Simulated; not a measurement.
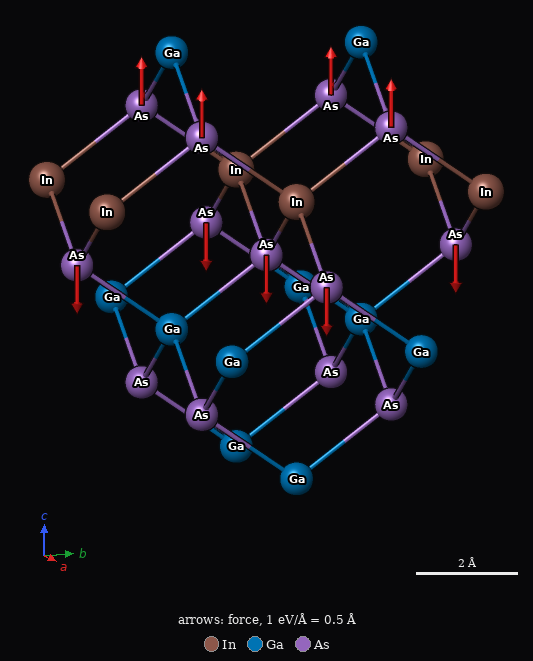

Starting geometry of a crystal of InGa₃As₄ (a generated structure, set up in P-4m2) (coarse preliminary run) with the computed forces as red arrows. Style: ball-and-stick. Shown: the atoms within 5.0 Å of the atom that moves most (axes of the cell of the calculation), slightly off an axis.

Computed with DFT PBE, scalar-relativistic, plane waves, PAW.

Input
```yaml
crystal:
  lattice:
    - [3.96745078, 0.0, 0.0]
    - [0.0, 3.96745078, 0.0]
    - [0.0, 0.0, 11.2216454]
  atoms:
    - { symbol: In, position: [0.0, 0.0, 0.0] }
    - { symbol: Ga, position: [0.5, 0.5, 0.25] }
    - { symbol: Ga, position: [0.0, 0.0, 0.5] }
    - { symbol: Ga, position: [0.5, 0.5, 0.75] }
    - { symbol: As, position: [0.5, 0.0, 0.375] }
    - { symbol: As, position: [0.0, 0.5, 0.625] }
    - { symbol: As, position: [0.5, 0.0, 0.875] }
    - { symbol: As, position: [0.0, 0.5, 0.125] }
basis:
  ecutwfc: 420
kpoints:
  mp_grid: { grid: [4, 4, 2] }
hamiltonian:
  xc: pbe
scf:
  occupations: { method: gaussian, width: 0.1 }
  lower_state_search: "off"
output:
  forces: true
  stress: true
  eigenvalues: true
relax:
  adjacent_minimum: "off"
  f_tol: 0.04
  max_steps: 70
  cell: { stress_tol: 0.4 }
```

Run as
```bash
dft run input.yaml --threads 1 --pin off --max-ram 2560MiB --backend cpu --events-out ev --progress --plain --runs-dir out
```

What follows when this structure is relaxed?

Answer. It isn't relaxed: the largest force vector, on As atoms, is 2.05 eV/Å. The atoms end up moving mostly along the starting forces (cosine between the two patterns 0.86). The energy falls by 132 meV per atom in 2 accepted moves (3 points after the start). The largest force component goes from 2.1 to 0.033 eV/Å. The pressure goes from 10.97 to 0.17 GPa. At 1 point the geometry stayed and the basis and grid were re-selected for the new cell (energy shift of 0.8 meV per atom at most each time). The largest moves relative to the cell, 0.17 Å, are those of As7 and As8. As7 goes along −c. Largest moves by element: As 0.17 Å, Ga 0.10 Å. In stays in place. The drawn cell changes as follows: a = b 3.967 → 4.159 Å (+4.8 %), c 11.222 → 11.642 Å (+3.7 %); the volume changes by +14.0 %. Some distances before and after: In1–As7 2.430 → 2.640 Å, Ga3–As6 2.430 → 2.509 Å, Ga2–As8 2.430 → 2.499 Å. Bond angles that change, for instance: As7–In1–As7 109.5° → 103.9°, In1–As8–In1 109.5° → 103.9°, As7–Ga4–As7 109.5° → 112.7°. The space group stays P-4m2 (No. 115).

Limits of the set-up: the k-point mesh may be coarse for a cell with partly filled bands.

Run time: the PBE cell relaxation behind this (8 atoms in its input) took 57 s of wall time on one thread of Intel Xeon at 2.7 GHz, with a peak memory of 0.52 GiB. The host was shared with other jobs. The program was a development build.
